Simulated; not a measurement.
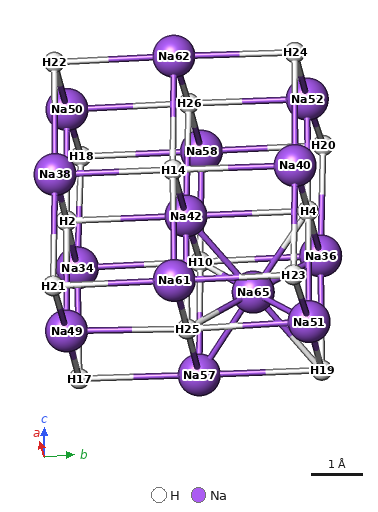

A defect cell of composition H32Na33, before the relaxation. A ball-and-stick model of the atoms within 4.2 Å of the atom that moves most (axes of the cell of the calculation (origin shifted)), seen from a free direction.

Method: DFT, PBEsol, PAW, plane waves.

Settings: plane-wave cutoff 420 eV; k-point mesh 1 × 1 × 1; mesh shifted by (0.25, 0.25, 0.25); collinear spin; atoms relaxed in a fixed cell; force threshold 0.03 eV/Å; at most 80 steps.

```
H Na
1.0
     9.58553    0.00000    0.00000
     0.00000    9.58553    0.00000
     0.00000    0.00000    9.58553
H Na
32 33
Direct
  0.25045 0.99921 0.99760
  0.24839 0.00014 0.50091
  0.24751 0.49916 0.99885
  0.24776 0.50025 0.50034
  0.74956 0.99663 0.99784
  0.74960 0.99999 0.50304
  0.74845 0.50141 0.00153
  0.74953 0.50088 0.50125
  0.99706 0.25376 0.00137
  0.00372 0.25063 0.50059
  0.00064 0.75075 0.99769
  0.99937 0.74903 0.50485
  0.49873 0.24992 0.99967
  0.50186 0.24750 0.49736
  0.49782 0.75140 0.00194
  0.50227 0.74900 0.49896
  0.99785 0.99934 0.25331
  0.00124 0.00338 0.74835
  0.99694 0.50155 0.24976
  0.00149 0.50480 0.75035
  0.50402 0.00007 0.24795
  0.49993 0.00193 0.74950
  0.50257 0.49761 0.25078
  0.49928 0.49980 0.74911
  0.24936 0.25015 0.24740
  0.25144 0.25343 0.75046
  0.24971 0.75238 0.24864
  0.24854 0.75355 0.75051
  0.74940 0.25487 0.25032
  0.74904 0.24834 0.75291
  0.74988 0.75096 0.25304
  0.74905 0.74891 0.74797
  0.00221 0.99882 0.00028
  0.00013 0.99592 0.50030
  0.99741 0.49545 0.99987
  0.00429 0.50022 0.50234
  0.49968 0.00001 0.00181
  0.49782 0.00340 0.49941
  0.50101 0.49887 0.00174
  0.49861 0.50055 0.49651
  0.24516 0.24588 0.99857
  0.25180 0.24797 0.49903
  0.24885 0.74878 0.99863
  0.24810 0.74936 0.50665
  0.74925 0.25328 0.00074
  0.75168 0.24632 0.49862
  0.75209 0.75161 0.00047
  0.74694 0.74777 0.50322
  0.25250 0.00071 0.25287
  0.25002 0.00137 0.74901
  0.24717 0.50245 0.25320
  0.25058 0.49900 0.74939
  0.75032 0.99902 0.25225
  0.75249 0.00349 0.75014
  0.74940 0.49787 0.25155
  0.75298 0.49802 0.75285
  0.00149 0.24844 0.24890
  0.00195 0.25313 0.74856
  0.00390 0.75057 0.24961
  0.99830 0.75030 0.75000
  0.49968 0.25039 0.25049
  0.50225 0.24994 0.75073
  0.49530 0.75314 0.24668
  0.50221 0.75053 0.75134
  0.12470 0.37348 0.37647
```

What does the optimiser find from here?

Answer. Na42 moves most: 1.13 Å along [1 −1 1]. Largest moves by element: Na 1.13 Å, H 0.33 Å. The cell stays as it was. Among the contacts that change: H10–Na42 2.378 → 3.479 Å, H25–Na42 2.412 → 3.486 Å, H4–Na42 2.419 → 3.452 Å, Na42–Na62 3.404 → 2.780 Å. Near contacts open: H10–Na42 (2.38 → 3.48 Å), H25–Na42 (2.41 → 3.49 Å). Bond angles that change, for instance: H14–Na42–H26 90.5° → 116.6°, H2–Na42–H14 90.7° → 115.6°, Na36–H19–Na51 87.5° → 103.3°. After 8 geometry steps the energy has fallen by 2.359 eV per cell of the calculation. The largest force component goes from 1.6 to 0.0045 eV/Å. The program noted that the starting moments weren't kept.

Step by step:

| step | E − E(0), meV/atom | largest force component, eV/Å |
| --- | --- | --- |
| 0 | 0.00 | 1.5533 |
| 1 | -12.44 | 0.8695 |
| 2 | -31.12 | 0.3850 |
| 3 | -35.35 | 0.0543 |
| 4 | -35.38 | 0.0876 |
| 5 | -35.95 | 0.0495 |
| 6 | -36.09 | 0.0813 |
| 7 | -36.24 | 0.0457 |
| 8 | -36.29 | 0.0045 |

After the run, drawn alike:

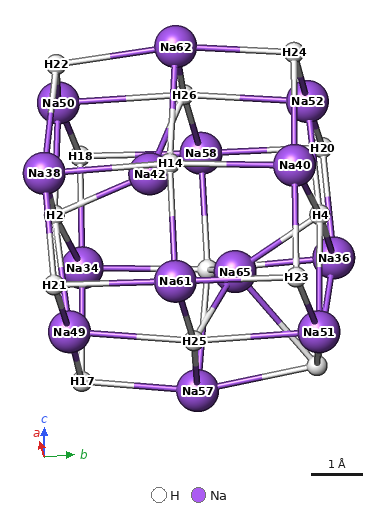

Time and hardware: the PBEsol relaxation behind this (65 atoms in its input) took 1.8 min of wall time on 7 threads of Arm Neoverse V2. Command: `dft run in.yaml --threads 7 --pin off --max-ram 13300MiB --runs-dir r --events-out ev --progress --plain`. The host was shared with other jobs. The program was a development build.
